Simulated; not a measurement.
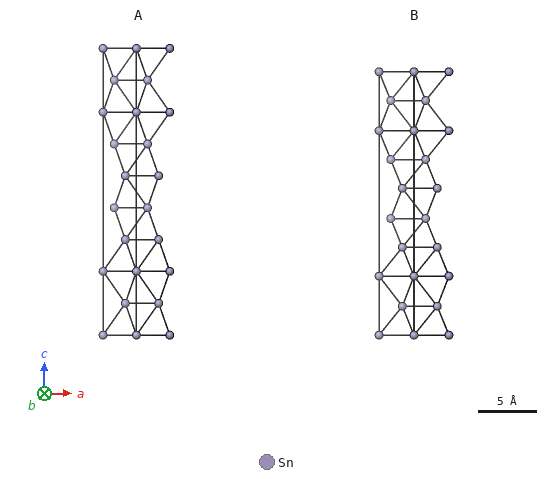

Two geometries of a crystal of Sn (built on the samarium (9R)_166 type), drawn at one scale. One is the start of a relaxation, the other its converged end. Style: ball-and-stick. Shown: the conventional cell (3 times the calculation's cell), repeated 2 × 1 × 1 with one cell outlined, along the b axis. Lengths and directions refer to the drawn axes.

The calculation used DFT PBEsol, scalar-relativistic, plane waves, PAW. Settings: plane-wave cutoff 420 eV; k-point mesh 15 × 15 × 15; occupations gaussian; smearing width 0.1 eV; no spin polarisation; cell and atoms relaxed; force threshold 0.01 eV/Å; at most 80 steps.

**Which geometry has the lower energy?**

Structure A is the relaxed one. Case: samarium (9R) type (R-3m, No. 166). The energy falls by 72.1 meV per cell of the calculation in 7 accepted moves (9 points after the start). Largest force component: 0.066 eV/Å at the start, 0.00011 eV/Å at the end. Pressure: 0.18 GPa at the start and −0.01 GPa at the end. The line search rejected the trial step at point 2 of the run, counted from 0. The SCF was repeated once at an unchanged geometry on a basis and grid sized afresh for the cell, which shifted the energy by 0.2 meV per cell of the calculation at most. The largest moves relative to the cell, 0.036 Å, are those of Sn atoms. The volume changes by −0.7 %, with a = b 3.484 → 3.327 Å (−4.5 %), c 22.749 → 24.763 Å (+8.9 %). Some distances before and after: Sn–Sn 3.484 → 3.327 Å, Sn–Sn 3.199 → 3.349 Å, Sn–Sn 3.294 → 3.369 Å. Bond angles that change, for instance: Sn–Sn–Sn 103.4° → 110.2°, Sn–Sn–Sn 66.0° → 59.6°, Sn–Sn–Sn 114.0° → 120.4°. The space group stays R-3m (No. 166). The run took roughly 6 core-minutes on a shared host.
